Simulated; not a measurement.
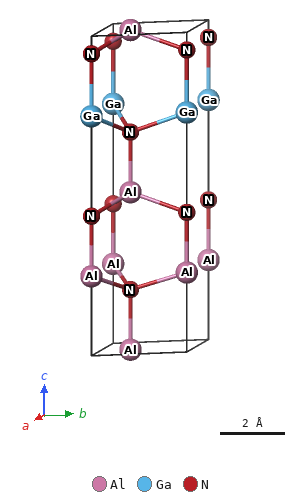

Phonons of a crystal of Al3GaN4 (a generated structure), at the zone centre. The picture is a ball-and-stick view of the cell of the calculation, seen slightly off an axis.

Method: DFT PBE, scalar-relativistic, plane waves, PAW.

The input:
```yaml
crystal:
  lattice:
    - [3.1512230719, -2.89e-08, 0.0]
    - [-1.5756115109, 2.7290392477, 0.0]
    - [0.0, 0.0, 10.1624834374]
  atoms:
    - { symbol: Al, position: [0.6666666667, 0.3333333333, 0.002219625] }
    - { symbol: Al, position: [0.6666666667, 0.3333333333, 0.4947547196] }
    - { symbol: Al, position: [0.0, 0.0, 0.2486774988] }
    - { symbol: Ga, position: [0.0, 0.0, 0.7494355189] }
    - { symbol: "N", position: [0.6666666667, 0.3333333333, 0.1903892062] }
    - { symbol: "N", position: [0.6666666667, 0.3333333333, 0.6828367612] }
    - { symbol: "N", position: [0.0, 0.0, 0.4367261561] }
    - { symbol: "N", position: [0.0, 0.0, 0.9449605143] }
basis:
  ecutwfc: 420
kpoints:
  mp_grid: { grid: [12, 12, 4] }
hamiltonian:
  xc: pbe
scf:
  occupations: { method: fixed }
output:
  eigenvalues: true
phonons:
  method: dfpt
  dielectric: true
  rigid_motions: translations
  eigenvectors: true
  qmesh: [3, 3, 1]
  temperatures: { t_max: 1000, t_step: 100 }
  qpath:
    path:
      - [[0.0, 0.0, 0.0], [0.5, 0.0, 0.0], [0.33333333, 0.33333333, 0.0], [0.0, 0.0, 0.0], [0.0, 0.0, 0.5], [0.5, 0.0, 0.5], [0.33333333, 0.33333333, 0.5], [0.0, 0.0, 0.5]]
      - [[0.5, 0.0, 0.5], [0.5, 0.0, 0.0]]
      - [[0.33333333, 0.33333333, 0.5], [0.33333333, 0.33333333, 0.0]]
    npoints: 8
```

Command:
```bash
dft run input.yaml --threads 4 --pin off --max-ram 8192MiB --backend cpu --events-out ev --progress --plain --runs-dir out
```

Frequencies are those without the non-analytic (LO–TO) term.

**List the optical modes.**

The calculation's cell holds 8 atoms, so there are 21 optical modes, in 14 levels. The optical modes span 7E + 7A₁. No level is unstable.

```tsv
level	symmetry	frequency (cm⁻¹)	activity
1	E	131	infrared- and Raman-active
2	E	166	infrared- and Raman-active
3	E	220	infrared- and Raman-active
4	A₁	272	infrared- and Raman-active
5	A₁	335	infrared- and Raman-active
6	A₁	480	infrared- and Raman-active
7	E	559	infrared- and Raman-active
8	A₁	581	infrared- and Raman-active
9	E	620	infrared- and Raman-active
10	E	627	infrared- and Raman-active
11	E	634	infrared- and Raman-active
12	A₁	692	infrared- and Raman-active
13	A₁	761	infrared- and Raman-active
14	A₁	793	infrared- and Raman-active
```

The modes drawn as arrows (one member of each degenerate set), 6 of the levels:

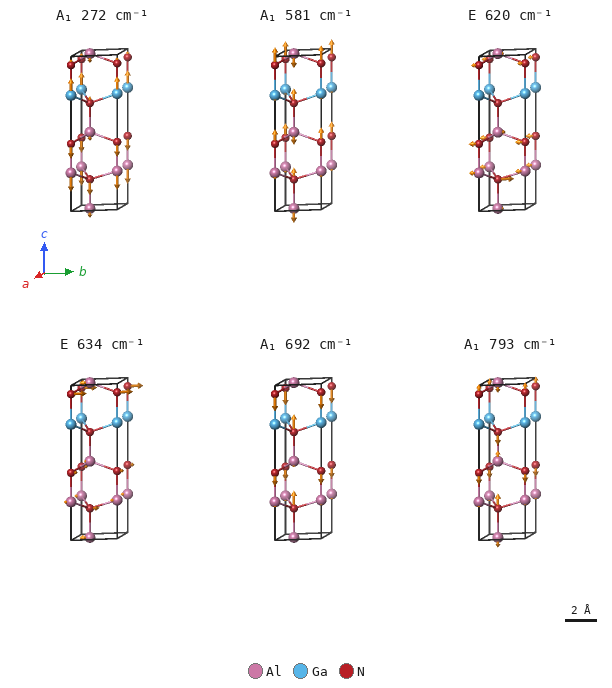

Time and hardware: the PBE phonon run behind this took 14 min of wall time on 4 threads of Arm Neoverse V2, with a peak memory of 2.2 GiB. The host was shared, and the program was a development build.
